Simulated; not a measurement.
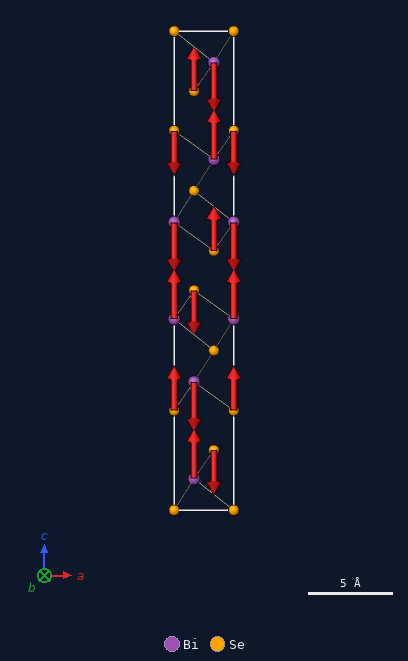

This is a relaxation of solid Bi2Se3 (a generated structure, set up in R-3m) (coarse preliminary run). The starting structure is drawn; red arrows show the displacements (the part carried along by the change of the cell is left out), 50 times their true length.

A ball-and-stick model of the conventional cell (3 times the calculation's cell), seen along the b axis. Lengths and directions refer to the drawn axes.

Computed with DFT PBE+D3(BJ), scalar-relativistic, plane waves, PAW.

Input
```yaml
crystal:
  lattice:
    - [2.0664066107, 1.193040413, 9.5924512478]
    - [-2.0664066107, 1.193040413, 9.5924512478]
    - [0.0, -2.3860808258, 9.5924512478]
  atoms:
    - { symbol: Bi, position: [0.399, 0.399, 0.399] }
    - { symbol: Bi, position: [0.601, 0.601, 0.601] }
    - { symbol: Se, position: [0.0, 0.0, 0.0] }
    - { symbol: Se, position: [0.208, 0.208, 0.208] }
    - { symbol: Se, position: [0.792, 0.792, 0.792] }
basis:
  ecutwfc: 420
kpoints:
  mp_grid: { grid: [6, 6, 6] }
hamiltonian:
  xc: pbe
  dispersion: d3bj
scf:
  occupations: { method: gaussian, width: 0.1 }
output:
  forces: true
  stress: true
  eigenvalues: true
relax:
  adjacent_minimum: "off"
  f_tol: 0.05
  max_steps: 80
  cell: { stress_tol: 0.5 }
```

Run as
```bash
dft run input.yaml --threads 4 --pin off --max-ram 9216MiB --backend cpu --events-out ev --progress --plain --runs-dir out
```

Q: Describe the change and its energy.

A: The largest moves relative to the cell, 0.061 Å, are those of Bi1 and Bi2. Bi1 goes along +c. Largest moves by element: Bi 0.061 Å, Se 0.055 Å. The drawn cell changes as follows: a = b 4.133 → 4.150 Å (+0.4 %), c 28.777 → 28.270 Å (−1.8 %); the volume changes by −0.9 %. Near-neighbour distances that change, for instance: Bi1–Se5 2.940 → 2.865 Å, Bi1–Se3 3.044 → 3.069 Å. Among the angles between lasting bonds that change: Se4–Bi2–Se4 89.3° → 92.8°, Bi2–Se4–Bi2 89.3° → 92.8°, Se3–Bi2–Se4 177.4° → 174.6°. The space group stays R-3m (No. 166). After 2 accepted moves (4 points after the start) the energy has fallen by 24.0 meV per atom. Largest force component: 0.95 eV/Å at the start, 0.014 eV/Å at the end. Pressure: −1.72 GPa at the start and −0.03 GPa at the end. The line search rejected the trial step at point 1 of the run, counted from 0. The SCF was repeated once at an unchanged geometry on a basis and grid sized afresh for the cell, which shifted the energy by less than 0.05 meV per atom at most.
